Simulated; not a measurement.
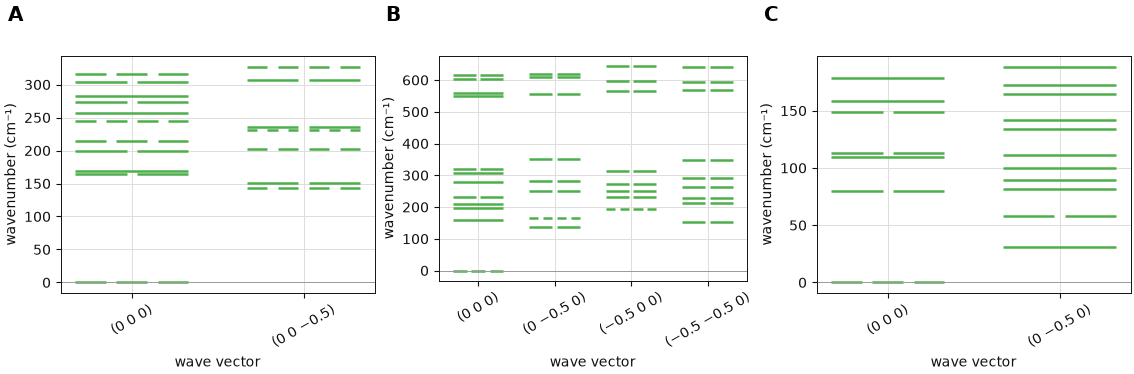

Each panel shows the phonon frequencies at several wave vectors (in fractions of the reciprocal vectors of the given cell) for one of these solids: CuSe, P6_3/mmc (No. 194), 17.3 Å³/atom; ScAl₃, P6_3/mmc (No. 194), 17.5 Å³/atom; Ti₂C, Pmmn (No. 59), 13.3 Å³/atom.

Calculation: harmonic phonon frequencies at the irreducible points of a q mesh with atoms at rest in the given cell, q in fractions of the reciprocal cell vectors, no long-range term at q = 0, imaginary frequencies are negative, the first points where there are many; plane waves with PAW datasets. Level: PBE, no spin polarisation.

Which panel belongs to which solid?

A is ScAl₃ (modes from 0.0 to 327.3 cm⁻¹); B is Ti₂C (modes from 0.0 to 644.2 cm⁻¹); C is CuSe (modes from 0.0 to 188.5 cm⁻¹).

For CuSe, limits of the calculation: metal sensitive to the k mesh; vibrations at or below zero.

For ScAl₃, limits of the calculation: metal sensitive to the k mesh.

For Ti₂C, limits of the calculation: bands taken in; metal sensitive to the k mesh.

Cost: 3 timed runs behind this (PBE phonon) needed 5.2 to 40 min of wall time each, on 1 to 4 threads of various Arm Neoverse and Intel Xeon processors. The hosts were shared, and the program was a development build.
